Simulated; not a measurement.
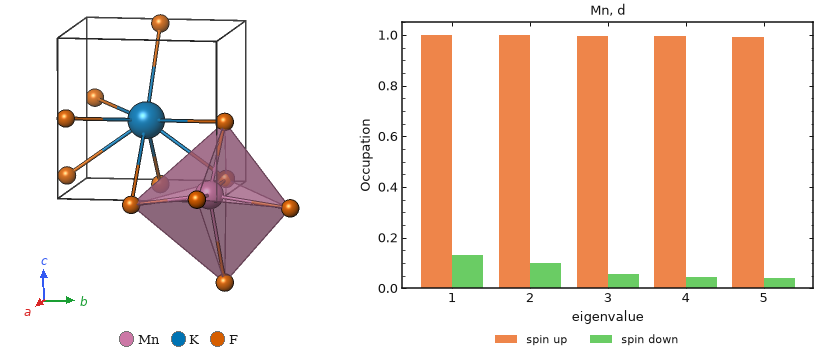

Eigenvalues of the local occupation matrix of the d shell (Löwdin-orthogonalised atomic projectors). The structure is drawn too.

The input:

```
crystal:
  lattice:
    - [4.170369, -0.014705, 0.001978]
    - [-0.014705, 4.172733, -0.006644]
    - [0.001978, -0.006644, 4.178771]
  atoms:
    - { symbol: Mn, position: [0.064746, 0.94227, 0.963674] }
    - { symbol: K, position: [0.497389, 0.466602, 0.565011] }
    - { symbol: F, position: [0.507104, 0.966761, 0.921215] }
    - { symbol: F, position: [0.947043, 0.47288, 0.021258] }
    - { symbol: F, position: [0.068086, 0.039332, 0.508194] }
kpoints:
  mp_grid: { grid: [4, 4, 4], shift: [0.0, 0.0, 0.0] }
magnetization:
  spin_polarized: true
scf:
  occupations: { method: fermi_dirac }
  lower_state_search: "off"
  max_iter: 200
hamiltonian:
  pseudopotentials: { kind: paw }
  xc: r2scan
  hubbard: { projectors: atomic, sites: [{ species: Mn, l: d, u_eff: 5.52 }] }
basis:
  ecutwfc: 500
  fft_grid_basis: typed
output:
  forces: true
  stress: true
  eigenvalues: true
  populations: true
  elf: true
  write_potential: true
  volumetric_format: npy
  dos:
    e_range: [-12, 8]
    de: 0.05
    projected: { site_lists: { F: [F], K: [K], Mn: [Mn] } }
checkpoint:
  read: saved_state
```

**What configuration do these occupations show?**

Counting eigenvalues over 0.6 as filled, Mn has 5 filled d states (d⁵), 5 up and 0 down, high spin; the eigenvalues sum to 5.4. The small eigenvalues come from mixing with neighbours' orbitals.

The structure was built from a prototype or by substitution, so it need not be a known phase. The atoms aren't at rest in this cell (largest force 4.1 eV/Å), so the relaxed material can differ. The cell is at 9 GPa in this functional.

Run time: the run behind this (5 atoms in its input) needed 23 s (wall time) on one thread (processor not recorded). The program was a development build.
